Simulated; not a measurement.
System: Cd₂SeS, space group R3m (No. 160) (cell built by us, not taken from a database).

Input file:
```
crystal:
  lattice:
    - [2.1419718757, 1.236668039, 7.0050436969]
    - [-2.1419718757, 1.236668039, 7.0050436969]
    - [0.0, -2.4733360781, 7.0050436969]
  atoms:
    - { symbol: Cd, position: [0.9966324122, 0.9966324122, 0.9966324122] }
    - { symbol: Cd, position: [0.5035509698, 0.5035509698, 0.5035509698] }
    - { symbol: Se, position: [0.1241993226, 0.1241993226, 0.1241993226] }
    - { symbol: S, position: [0.6256172953, 0.6256172953, 0.6256172953] }
basis:
  ecutwfc: 420
kpoints:
  mp_grid: { grid: [6, 6, 6] }
hamiltonian:
  xc: pbe
scf:
  occupations: { method: fixed }
output:
  eigenvalues: true
phonons:
  method: dfpt
  dielectric: true
  rigid_motions: translations
  eigenvectors: true
  qmesh: [2, 2, 2]
  temperatures: { t_max: 1000, t_step: 100 }
  qpath:
    path:
      - [[0.0, 0.0, 0.0], [-0.5, -0.5, -0.5], [-0.5, -0.18744417, -0.81255583]]
      - [[-0.18744417, 0.18744417, -0.5], [0.0, 0.0, -0.5], [0.0, 0.0, 0.0], [0.0, 0.34372208, -0.34372208]]
      - [[-0.34372208, 0.0, -0.65627792], [-0.5, 0.0, -0.5], [0.0, 0.0, 0.0]]
    npoints: 8
```

Run as:
```bash
dft run input.yaml --threads 1 --pin off --max-ram 2560MiB --backend cpu --events-out ev --progress --plain --runs-dir out
```

Calculation: harmonic phonon frequencies at the irreducible points of a q mesh with atoms at rest in the given cell, q in fractions of the reciprocal cell vectors, no long-range term at q = 0, imaginary frequencies are negative, the first points where there are many; plane waves with PAW datasets. Level: PBE, no spin polarisation.

wave cutoff 420 eV; k mesh 6×6×6; occupations fixed; pressure 0 GPa; phonon method linear response; q mesh 2×2×2.

Predict the phonon frequencies at several wave vectors (in fractions of the reciprocal vectors of the given cell).

No frequency is imaginary, so the structure is stable to these displacements at the wave vectors computed. The highest mode among the wave vectors computed lies at 272.9 cm⁻¹, at (−0.5 −0.5 −0.5) (at the zone centre itself the field of polar modes is left out).

```tsv
at	frequency (cm⁻¹)
(0 0 0)	0.0
(0 0 0)	0.0
(0 0 0)	0.0
(0 0 0)	38.4
(0 0 0)	38.4
(0 0 0)	125.5
(0 0 0)	164.0
(0 0 0)	164.4
(0 0 0)	164.4
(0 0 0)	212.0
(0 0 0)	212.0
(0 0 0)	247.3
(0 0 -0.5)	39.9
(0 0 -0.5)	52.1
(0 0 -0.5)	57.9
(0 0 -0.5)	61.1
(0 0 -0.5)	118.8
(0 0 -0.5)	119.9
(0 0 -0.5)	172.8
(0 0 -0.5)	173.4
(0 0 -0.5)	180.4
(0 0 -0.5)	231.0
(0 0 -0.5)	250.9
(0 0 -0.5)	259.6
(0 -0.5 -0.5)	35.6
(0 -0.5 -0.5)	38.4
(0 -0.5 -0.5)	48.0
(0 -0.5 -0.5)	50.6
(0 -0.5 -0.5)	123.5
(0 -0.5 -0.5)	136.4
(0 -0.5 -0.5)	167.5
(0 -0.5 -0.5)	172.7
(0 -0.5 -0.5)	180.1
(0 -0.5 -0.5)	230.7
(0 -0.5 -0.5)	244.0
(0 -0.5 -0.5)	256.0
(-0.5 -0.5 -0.5)	28.3
(-0.5 -0.5 -0.5)	28.3
(-0.5 -0.5 -0.5)	33.6
(-0.5 -0.5 -0.5)	33.6
(-0.5 -0.5 -0.5)	83.2
(-0.5 -0.5 -0.5)	91.7
(-0.5 -0.5 -0.5)	165.0
(-0.5 -0.5 -0.5)	165.0
(-0.5 -0.5 -0.5)	189.9
(-0.5 -0.5 -0.5)	212.4
(-0.5 -0.5 -0.5)	212.4
(-0.5 -0.5 -0.5)	272.9
```

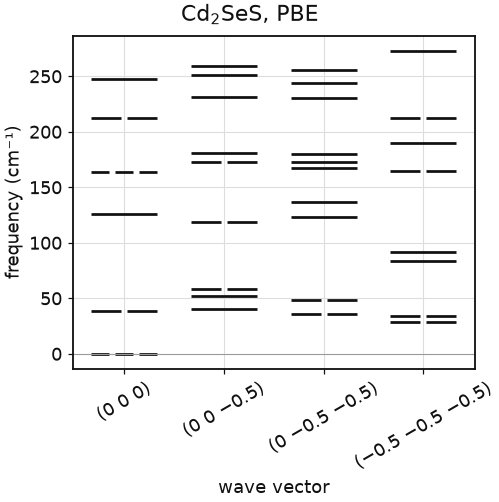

Imaginary frequencies are drawn as negative.

Limits of the calculation: response not fully shown to be converged on the k mesh; vibrations at or below zero.

Run time: the PBE phonon run behind this took 18 min on one thread of Intel Xeon 6975P-C (Granite Rapids), with a peak memory of 1.5 GiB. The host was shared with other jobs. The program was a development build.
